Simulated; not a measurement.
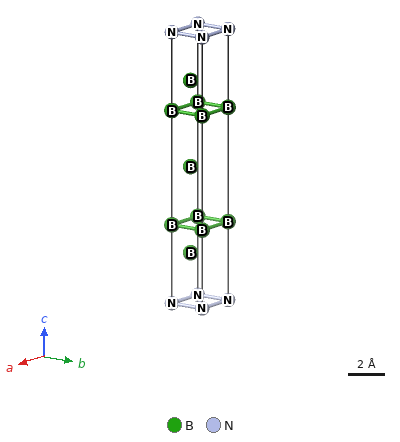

Fig. 1: The structure (ball-and-stick view of the cell of the calculation, seen at an oblique angle). An atom can appear more than once, as a periodic image.

Run report: B₅N, band-structure calculation

System: B₅N (P-6m2, 6 atoms in the cell).
Method: DFT PBE, scalar-relativistic, plane waves, PAW, no spin polarisation.

The structure was made by a generator, so it may or may not be a known phase.

The program's output:
```
scf.n_extra_bands = 15 over 10 filled bands (N_el = 20.0): the run solves 25 bands
Engine: dft, aarch64-unknown-linux-gnu
Pseudopotentials: kind: paw
Pseudopotential: B, paw, valence charge 3, recommended cutoff 420 eV (normal), B.paw
Pseudopotential: N, paw, valence charge 5, recommended cutoff 420 eV (normal), N.paw
Functional definition: PBE
  parameter kappa = 0.804
  parameter beta = 0.06672455060314922
  exchange = pbe_x(kappa = kappa, mu = beta*pi^2/3)
  correlation = pbe_c(beta = beta)
Crystal: 6 atoms, lattice volume = 49.488 Å³
Basis set: ecut = 420 eV, 939 PW (Γ), exchange–correlation on 30×30×240 points (8 copies of the dense FFT grid, shifted against one another)
Bands: 25, of which v1, the nominal top of the filled ones, is band 10 counted from 1 (9 counted from 0)
Symmetry: 12 space group operations
Space group: P-6m2 (ITA 187), of the structure as read, at distance tolerance 3.7e-5 Å
k-points: 183 of 2304 (time reversal used)
Non-local potential: B, projectors of the file, l = 0: 2, l = 1: 2, l = 2: 1
Non-local potential: N, projectors of the file, l = 0: 2, l = 1: 2, l = 2: 1
PAW form: soft (Blöchl's): semilocal exchange-correlation on the pseudo side does not see the compensation charge
PAW one-centre angular grid: B, 110 points (default); XC on 64 Gauss nodes
PAW one-centre angular grid: N, 110 points (default); XC on 64 Gauss nodes
Initial density: superposition of atomic densities (neutral atoms: chi_scale 0, normalization atom), corrected by the library's trained network
Initial wavefunctions: pseudopotential atomic-orbital guess
Functional: x = pbe(κ = 0.804, μ = 0.2195149727645171), c = pbe(β = 0.06672455060314922)
SCF iter   1: F=—  HF=-1153.959310 eV  |F-HF|=—  |Δ(HF+E_count)|=         —  Δρ=2.41e-2  dr2=1.95e0  ethr=1.77e-3  ⟨swp⟩=6.1  Hψ=23252  notcnv=0  defer=503
preconditioner: auto → Kerker (q_TF=auto, 2.346 Å⁻¹)  [metal: Δε(μ)=0.002 eV  Ē_g=15.933 eV  σ=0.100 eV  W_gap=0.01  n_scr=12 (ndim 8)  ℏωp=23.6 eV  f_vac=0.000  D(μ)=2.10/eV (n_scr^D=14)]
SCF iter   2: F=—  HF=-1153.886886 eV  |F-HF|=—  |Δ(HF+E_count)|=   7.24e-2  Δρ=9.56e-3  dr2=3.60e-1  ethr=1.77e-3  ⟨swp⟩=1.0  Hψ=6043  notcnv=0  defer=580
SCF iter   3: F=—  HF=-1153.873212 eV  |F-HF|=—  |Δ(HF+E_count)|=   1.37e-2  Δρ=3.42e-3  dr2=5.50e-3  ethr=1.77e-3  ⟨swp⟩=1.0  Hψ=3201  notcnv=0  defer=580
SCF iter   4: F=—  HF=-1153.873052 eV  |F-HF|=—  |Δ(HF+E_count)|=   1.61e-4  Δρ=1.69e-3  dr2=8.42e-3  ethr=2.75e-5  ⟨swp⟩=2.1  Hψ=5744  notcnv=0  defer=997
SCF iter   5: F=—  HF=-1153.872871 eV  |F-HF|=—  |Δ(HF+E_count)|=   1.80e-4  Δρ=3.59e-4  dr2=1.01e-3  ethr=2.75e-5  ⟨swp⟩=1.0  Hψ=3202  notcnv=0  defer=997
SCF iter   6: F=—  HF=-1153.872857 eV  |F-HF|=—  |Δ(HF+E_count)|=   1.44e-5  Δρ=8.06e-5  dr2=1.44e-5  ethr=5.05e-6  ⟨swp⟩=1.0  Hψ=3202  notcnv=0  defer=997
SCF iter   7: F=—  HF=-1153.872870 eV  |F-HF|=—  |Δ(HF+E_count)|=   1.27e-5  Δρ=3.96e-5  dr2=2.64e-6  ethr=7.21e-8  ⟨swp⟩=1.8  Hψ=3940  notcnv=0  defer=999
SCF iter   8: F=—  HF=-1153.872869 eV  |F-HF|=—  |Δ(HF+E_count)|=   2.38e-7  Δρ=8.08e-6  dr2=1.06e-7  ethr=1.32e-8  ⟨swp⟩=1.4  Hψ=3610  notcnv=0  defer=1004
SCF iter   9: F=-1153.872869 eV  HF=-1153.872869 eV  |F-HF|=1.75e-8  |Δ(HF+E_count)|=   1.26e-9  Δρ=3.06e-6  dr2=2.22e-8  ethr=5.00e-10  ⟨swp⟩=13.5  Hψ=29180  notcnv=0
SCF 1 converged in 9 iterations: F = -1153.872869 eV  dr2 = 2.22e-8
  greatest PAW one-centre occupation: 0.869 electrons in one spin orbital (limit 2), on the N atom at site 5 (counted from 0), in its partial waves of l = 0
```

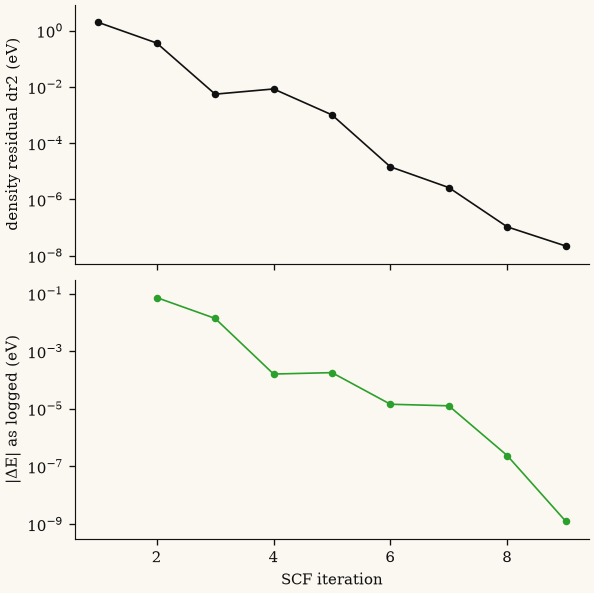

Fig. 2: Convergence of the self-consistent field: density residual dr2 and size of the energy change against the SCF iteration. The residual falls almost steadily, with no more than small rises.

```
NSCF: frozen V_eff on 129 k-points
NSCF: frozen V_eff on 255 k-points
SCF converged after 9 iterations
Free energy (F): -1153.872869 eV
Harris-Foulkes:  -1153.872869 eV  (|F-HF|=1.75e-8)
Internal energy: -1153.863091 eV  (E = F + TS)
E sigma→0 (E₀):  -1153.867980 eV
Entropy (-TS):   -0.009778 eV (-1.630 meV/atom)
Fermi energy:    8.707114 eV
--- Per-component energies (eV) ---
  E_band       = 15.591889
  E_kinetic    = 366.545298
  E_local      = -932.410794  (includes V_loc(G=0)·N_el)
  E_nonlocal   = 103.338199
  E_hartree    = 385.931984
  E_xc         = -218.442683
  E_vxc        = -264.115430  (∫ρ·V_xc dr)
  E_paw        = -517.640353  (= ΣΔE_a)
  E_vpaw       = -29.634118  (= ΣTr[D̂ρ^β])
  E_aug_tail   = 0.000056  (compensation charges beyond the density's cutoff)
  E_ewald      = -341.184798
  E_smearing   = -0.009778  (= −TS)
  E_closure    = -0.000000  (closes the sum)
  Σ components = -1153.872869   (vs F -1153.872869, Δ=0.00e0)
--- Forces (eV/Å), atoms counted from 1 ---
  atom   1  B      0.00000000     0.00000000     0.00000204
  atom   2  B     -0.00000000     0.00000000    -0.00000689
  atom   3  B      0.00000000     0.00000000     0.00000000
  atom   4  B     -0.00000000     0.00000000     0.00000689
  atom   5  B      0.00000000     0.00000000    -0.00000204
  atom   6  N     -0.00000000     0.00000000     0.00000000
  max |Σ_I F_I| component: 1.85e-16 eV/Å
--- Stress (GPa, compression-positive) ---
        0.005391       0.000000       0.000000
        0.000000       0.005391      -0.000000
        0.000000      -0.000000       0.019018
  P = ⅓ Tr σ = 0.0099 GPa (0.099 kbar)
--- Band table (eV; the first three rows and the last of 183) ---
  k-point 0: bands = ["-12.5654", "-9.7415", "-9.7374", "-6.5208", "-4.6419", "-4.5798", "0.1898", "0.7032", "2.1480", "2.8703", "9.1015", "10.0045", "14.2150", "17.0387", "17.0387", "17.6287", "18.1556", "21.5424", "27.1769", "28.2373", "28.2373", "28.2374", "28.2374", "28.8349", "28.8349"]
  k-point 1: bands = ["-12.5654", "-9.7417", "-9.7372", "-6.5209", "-4.6333", "-4.5886", "0.2333", "0.6286", "2.2486", "2.7963", "9.2187", "9.8551", "14.3822", "16.9546", "17.0387", "17.0387", "18.8973", "21.2868", "27.3302", "28.2373", "28.2373", "28.2375", "28.2375", "28.8349", "28.8349"]
  k-point 2: bands = ["-12.5653", "-9.7419", "-9.7369", "-6.5209", "-4.6171", "-4.6051", "0.2979", "0.5354", "2.3849", "2.6837", "9.4774", "9.5657", "14.5807", "16.5340", "17.0395", "17.0395", "19.4389", "20.9469", "27.4898", "28.2375", "28.2375", "28.2376", "28.2376", "28.8351", "28.8351"]
  k-point 182: bands = ["0.4906", "3.1713", "3.1713", "4.0897", "4.0927", "4.8043", "4.8045", "4.8243", "4.8295", "5.9876", "5.9884", "7.4213", "7.4221", "10.1123", "14.6426", "14.7853", "14.8014", "14.8227", "14.8908", "15.8482", "15.9119", "15.9358", "15.9906", "16.1137", "23.5044"]
--- Löwdin populations: 6 sites ---
  site symbol       q [e]
     0      B      2.9308
     1      B      2.9618
     2      B      2.9859
     3      B      2.9618
     4      B      2.9308
     5      N      5.0437
  spilling = 0.009268 (of n_electrons = 20.000000)
--- Bader charges: 6 sites ---
  site symbol  charge [e]  shift [e]
     0      B      0.0447     0.0000
     1      B      0.0067     0.0000
     2      B     -0.0198     0.0000
     3      B      0.0067     0.0000
     4      B      0.0447     0.0000
     5      N     -0.0829     0.0000
  estimated error of the sums over rays = 1.4e-4 e
```

File bader_charges.tsv:
```
# site	symbol	x_ang	y_ang	z_ang	partial_charge_e	electrons	volume_ang3	relative_density_drop	shared_charge_e	partial_wave_shift_e
# quadrature_error_electrons = 1.4e-4
0	B	0.9211	0.5318	13.7717	0.04465	4.95535	7.18	-	0.04465	0.00002
1	B	0.0000	0.0000	11.9711	0.00670	4.99330	7.75	-	0.00670	0.00002
2	B	0.9211	0.5318	8.4200	-0.01981	5.01981	10.69	-	-0.01981	0.00000
3	B	0.0000	0.0000	4.8688	0.00669	4.99331	7.75	-	0.00669	0.00002
4	B	0.9211	0.5318	3.0682	0.04465	4.95535	7.18	-	0.04465	0.00002
5	N	0.0000	0.0000	0.0000	-0.08288	7.08288	8.95	-	-0.08288	0.00000
```

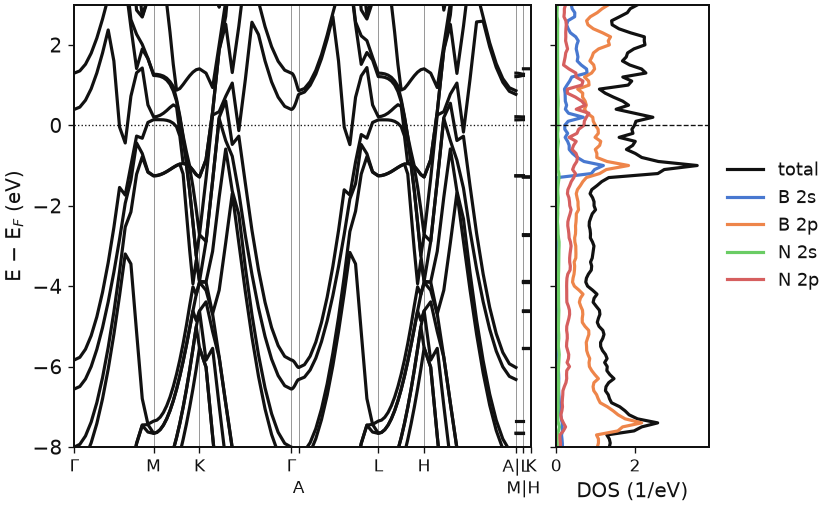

Fig. 3: Band structure along Γ–M–K–Γ–A–L–H–A|L–M|H–K and density of states (projected on Löwdin-orthogonalised atomic shells), with energies from the Fermi level. Bands cross the Fermi level: a metal at this level of theory.

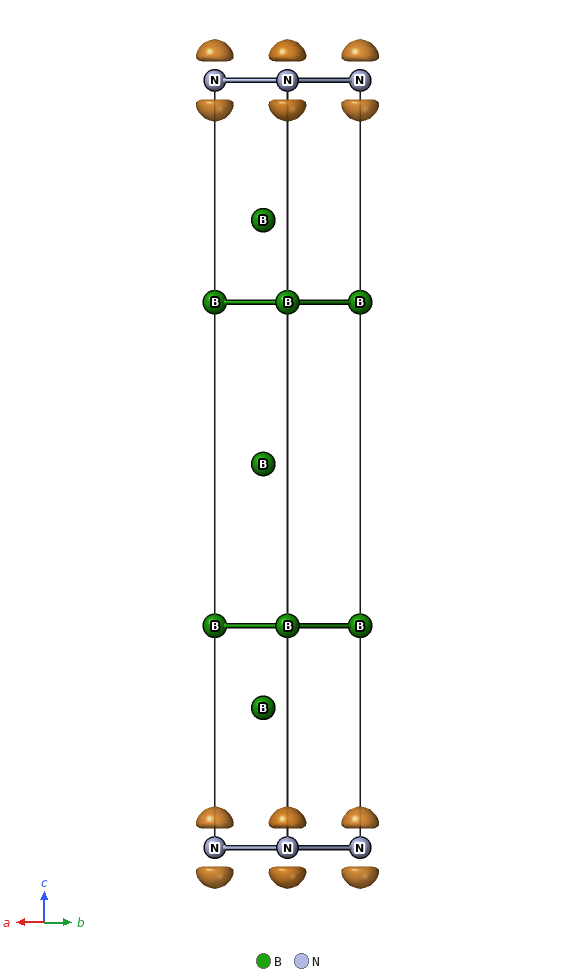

Fig. 4: Isosurface of the electron localisation function at 0.85 (orange), seen along [110]. Core shells and regions of very low density are left out. Sticks mark near contacts. The outline is the cell set on symmetry axes. Values along some short contacts: B–B (1.84 Å): the ELF peaks at about 0.75 between the atoms (a shared electron pair). The plotted fields are those of the smooth pseudo-waves, so they aren't physical inside the PAW spheres.

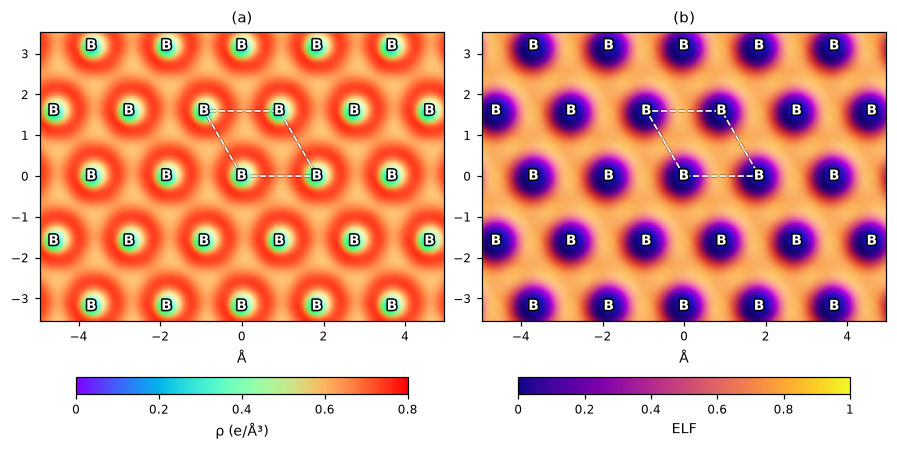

Fig. 5: (a) valence electron density; (b) ELF on the (001) plane of the conventional cell. B–B (1.84 Å): the density is about 0.67 e/Å³ at the midpoint; the ELF peaks at about 0.75 between the atoms (a shared electron pair). Away from the nuclei the density in this plane falls to 0.63 e/Å³ at its lowest.

This output came from the following input.

The input:
```yaml
crystal:
  lattice:
    - [1.8421112207, 0.0, 0.0]
    - [-0.9210556104, 1.5953151137, 0.0]
    - [0.0, 0.0, 16.8399342124]
  atoms:
    - { symbol: B, position: [0.6666666667, 0.3333333333, 0.8178010997] }
    - { symbol: B, position: [0.0, 0.0, 0.710875605] }
    - { symbol: B, position: [0.6666666667, 0.3333333333, 0.5] }
    - { symbol: B, position: [0.0, 0.0, 0.289124395] }
    - { symbol: B, position: [0.6666666667, 0.3333333333, 0.1821989003] }
    - { symbol: "N", position: [0.0, 0.0, 0.0] }
basis:
  ecutwfc: 420
kpoints:
  mp_grid: { grid: [24, 24, 4] }
  band_path:
    path:
      - [[0.0, 0.0, 0.0], [0.5, 0.0, 0.0], [0.33333333, 0.33333333, 0.0], [0.0, 0.0, 0.0], [0.0, 0.0, 0.5], [0.5, 0.0, 0.5], [0.33333333, 0.33333333, 0.5], [0.0, 0.0, 0.5]]
      - [[0.5, 0.0, 0.5], [0.5, 0.0, 0.0]]
      - [[0.33333333, 0.33333333, 0.5], [0.33333333, 0.33333333, 0.0]]
    npoints: 14
hamiltonian:
  xc: pbe
scf:
  occupations: { method: gaussian, width: 0.1 }
  n_extra_bands: 15
output:
  forces: true
  stress: true
  eigenvalues: true
  populations: true
  dos: { projected: true, de: 0.02, nscf_kmesh: { grid: [29, 29, 5] } }
  bader: true
  write_density: true
  write_potential: true
  elf: true
  volumetric_format: npy
```

Launched with:
```bash
dft run input.yaml --threads 1 --pin off --max-ram 2560MiB --backend cpu --events-out ev --progress --plain --runs-dir out
```

Summary:

| quantity | value |
| --- | --- |
| outcome | converged |
| space group (tolerance 0.01 Å) | P-6m2 (187) |
| electrons treated | 20 |
| free energy | −1153.8729 eV |
| Fermi energy | 8.707 eV |
| gap on the k-point mesh | none (metallic) |
| pressure | 0.01 GPa |
| largest force (length of the vector) | under 0.001 eV/Å |
| hardware | 1 thread of Arm Neoverse V1, 24 GiB of memory available, shared host |
| wall time | 86 s |
| peak memory | 0.48 GiB |
